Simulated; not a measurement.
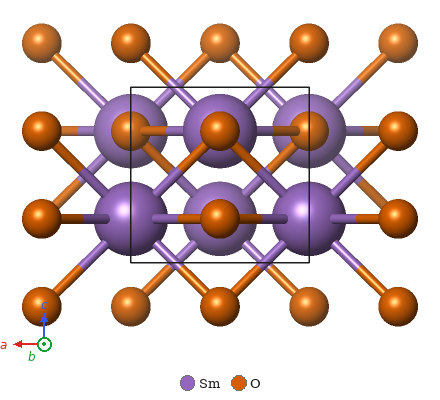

SmO (Cmcm, No. 63): the geometry given to an electronic-structure calculation, possibly off equilibrium; the starting structure was generated, so it need not be a known form of this composition.

Space group Cmcm (No. 63). a = 3.518 Å, b = 9.296 Å, c = 3.467 Å, α = 90.00°, β = 90.00°, γ = 90.00°
```tsv
atom	site	symmetry	x	y	z
Sm	4c	m2m	0.0000	0.1453	0.7500
O	4c	m2m	0.0000	0.4360	0.7500
```

What will a map of the projected electrostatic potential along [010] show? Computed as the sum of neutral-atom potentials (tabulated electron scattering factors, B = 0.5 Å²) projected along the beam and smoothed by 0.25 Å; brighter is more positive. The display is stretched by a gamma of 0.7; percentages refer to the linear signal.

Answer. The projected structure repeats with a cell of 1.73 × 1.76 Å, 90°. All columns are alike (Sm + O). The shortest distance between visible columns is 1.73 Å in projection. Along the beam the structure repeats every 9.30 Å (by the cell; the image doesn't show it).

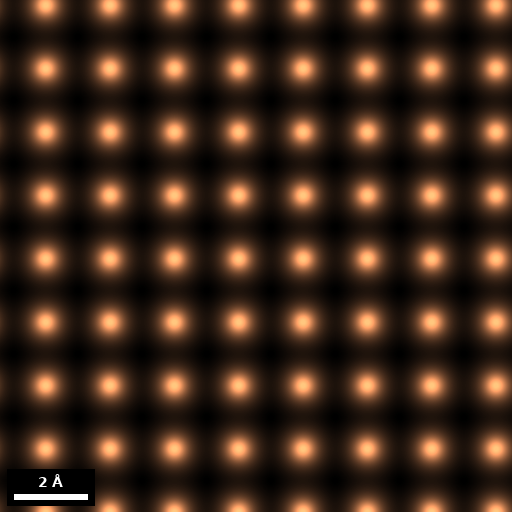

The simulated image.

What mean inner potential do neutral atoms give for this crystal?

Answer. About 30 V (the sum of the forward scattering factors over the cell volume; bonding usually lowers the true value).

The PBEsol cell relaxation behind this (4 atoms in its input) was stopped at its time limit after 5.2 min of wall time on 4 threads (processor not recorded). The program was a development build.
